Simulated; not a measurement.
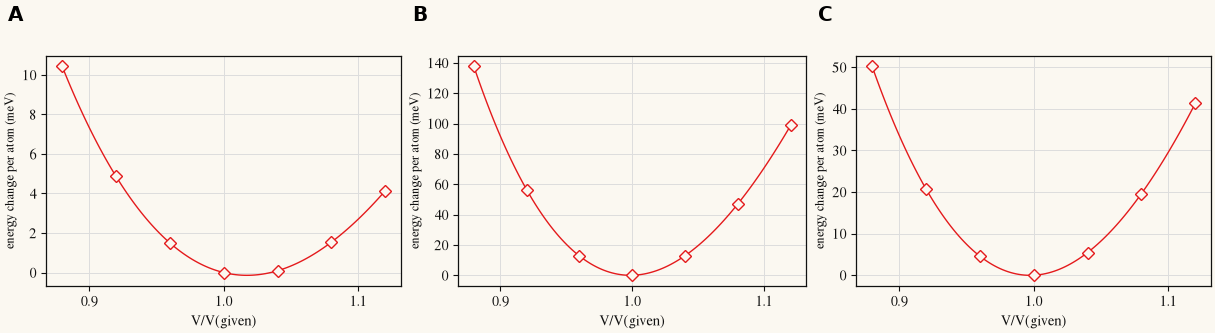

Each panel shows the energy change per atom against V/V(given) for one of these solids: La, P6/mmm (No. 191), 32.5 Å³/atom; Rb, Fd-3m (No. 227), 117.6 Å³/atom; V, P6_3/mmc (No. 194), 12.9 Å³/atom.

Calculation: plane-wave DFT, scalar-relativistic PAW made under PBE with cores redone for the functional, no dispersion; the given relaxed cell is scaled uniformly, energy at zero smearing counts from the unscaled cell, pressure at the given Fermi-Dirac smearing is positive in compression. Level: LDA, no spin polarisation.

Question: Which panel belongs to which solid?

Answer: A is Rb (energy change per atom from 0.00 meV to 10.44 meV, V0 119.6 Å³/atom, B0 1.28 GPa); B is V (energy change per atom from 0 meV to 138 meV, V0 12.89 Å³/atom, B0 199 GPa); C is La (energy change per atom from 0.00 meV to 50.25 meV, V0 32.42 Å³/atom, B0 31.1 GPa).

Cost: 21 timed runs behind this (inputs of 2 to 4 atoms) took 1.1 to 5.5 s of wall time each (median 1.9 s), on 2 threads of AMD EPYC 9R45 (Zen 5) or Intel Xeon Platinum 8559C (Emerald Rapids), where recorded. Some hosts were shared, and the program was a development build.
